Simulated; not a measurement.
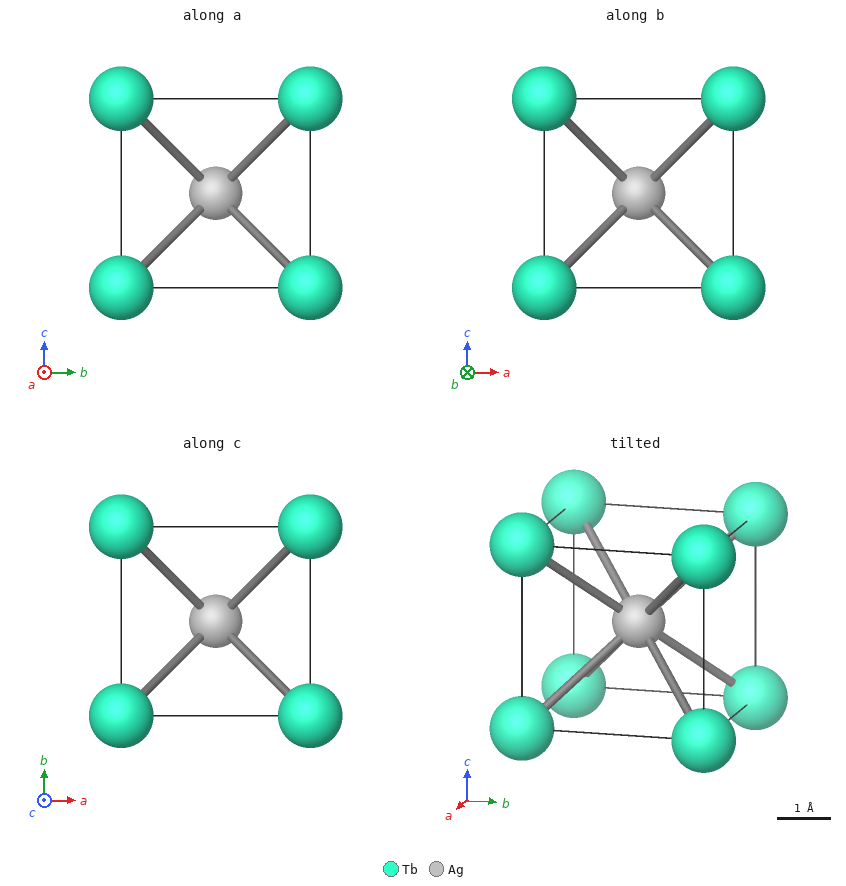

Structure drawing (ball-and-stick), viewed along the a axis, along the b axis, along the c axis and slightly off an axis. The parallelepiped is the conventional unit cell.

Lattice parameters: a = 3.598 Å, b = 3.598 Å, c = 3.598 Å, α = 90.00°, β = 90.00°, γ = 90.00°.

Record the structure as a table of Wyckoff sites.

Space group Pm-3m (No. 221).
```json
{"atom": "Tb", "site": "1a", "x": "0.0000", "y": "0.0000", "z": "0.0000"}
{"atom": "Ag", "site": "1b", "x": "0.5000", "y": "0.5000", "z": "0.5000"}
```

The initial geometry was a structure type known for this compound. The cell was then set to another volume. The program was used for an electronic-structure calculation on it.

Time and hardware: the PBEsol single point behind this (2 atoms in its input) took 23 s of wall time on 4 threads (processor not recorded). The program was a development build.
